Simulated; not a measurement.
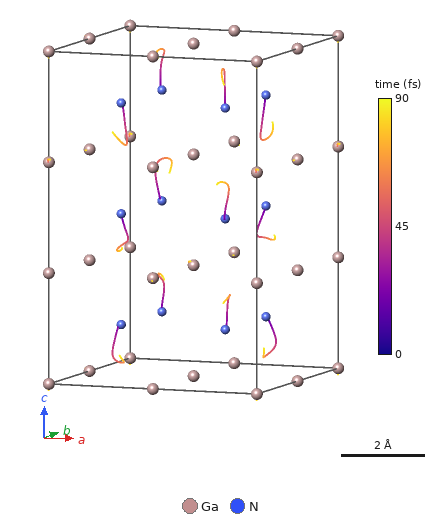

Molecular dynamics of a 24-atom cell of GaN (built on the CsCl type), 90 fs long. Lines trace each atom's path, coloured by time; spheres stand at the starting positions. Seen slightly off an axis in the simulation cell.

Computed with DFT, PBEsol, plane waves, PAW. Run with plane-wave cutoff 420 eV; k-point mesh 2 × 2 × 2; Fermi-Dirac smearing 0.02 eV; Langevin thermostat (NVT); set temperature 100 K; time step 3 fs.

Input
```yaml
crystal:
  lattice:
    - [5.3911095913, 0.0, 0.0]
    - [0.0, 5.3911095913, 0.0]
    - [0.0, 0.0, 8.086664387]
  atoms:
    - { symbol: Ga, position: [0.0, 0.0, 0.0] }
    - { symbol: "N", position: [0.25, 0.25, 0.1666666667] }
    - { symbol: Ga, position: [0.0, 0.0, 0.3333333333] }
    - { symbol: "N", position: [0.25, 0.25, 0.5] }
    - { symbol: Ga, position: [0.0, 0.0, 0.6666666667] }
    - { symbol: "N", position: [0.25, 0.25, 0.8333333333] }
    - { symbol: Ga, position: [0.0, 0.5, 0.0] }
    - { symbol: "N", position: [0.25, 0.75, 0.1666666667] }
    - { symbol: Ga, position: [0.0, 0.5, 0.3333333333] }
    - { symbol: "N", position: [0.25, 0.75, 0.5] }
    - { symbol: Ga, position: [0.0, 0.5, 0.6666666667] }
    - { symbol: "N", position: [0.25, 0.75, 0.8333333333] }
    - { symbol: Ga, position: [0.5, 0.0, 0.0] }
    - { symbol: "N", position: [0.75, 0.25, 0.1666666667] }
    - { symbol: Ga, position: [0.5, 0.0, 0.3333333333] }
    - { symbol: "N", position: [0.75, 0.25, 0.5] }
    - { symbol: Ga, position: [0.5, 0.0, 0.6666666667] }
    - { symbol: "N", position: [0.75, 0.25, 0.8333333333] }
    - { symbol: Ga, position: [0.5, 0.5, 0.0] }
    - { symbol: "N", position: [0.75, 0.75, 0.1666666667] }
    - { symbol: Ga, position: [0.5, 0.5, 0.3333333333] }
    - { symbol: "N", position: [0.75, 0.75, 0.5] }
    - { symbol: Ga, position: [0.5, 0.5, 0.6666666667] }
    - { symbol: "N", position: [0.75, 0.75, 0.8333333333] }
kpoints:
  mp_grid: { grid: [2, 2, 2] }
hamiltonian:
  xc: pbesol
scf:
  occupations: { method: fermi_dirac, width: 0.02 }
md:
  ensemble: nvt_langevin
  temperature: 100
  timestep: 3.0
  n_steps: 30
  initial_velocities: maxwell_boltzmann
  seed: 7332
```

Command:
```bash
dft run input.yaml --threads 4 --pin off --max-ram 3686MiB --backend cpu --events-out ev --progress --plain --runs-dir out
```

Describe the motion.

Root-mean-square distances from the starting positions over the second half, with the common drift of all atoms taken out: N 0.87 Å, Ga 0.12 Å. The potential energy sinks well below that of the force-free first frame, so the starting arrangement isn't stable at these settings: the atoms shift into a lower-energy one. With so coarse a k-point mesh for this cell that can be an artefact of the sampling. The mean temperature in the second half is 1512 K (standard deviation 341 K). That is above the set 100 K, because the structure releases potential energy faster than the thermostat removes it. The potential energy in the second half lies on average 401 meV per atom below the first frame.

Limits of the set-up: the k-point mesh may be coarse for a cell with partly filled bands.

The run took 4.1 min on 4 threads of Arm Neoverse N1 (shared host), peak memory 1.1 GiB.
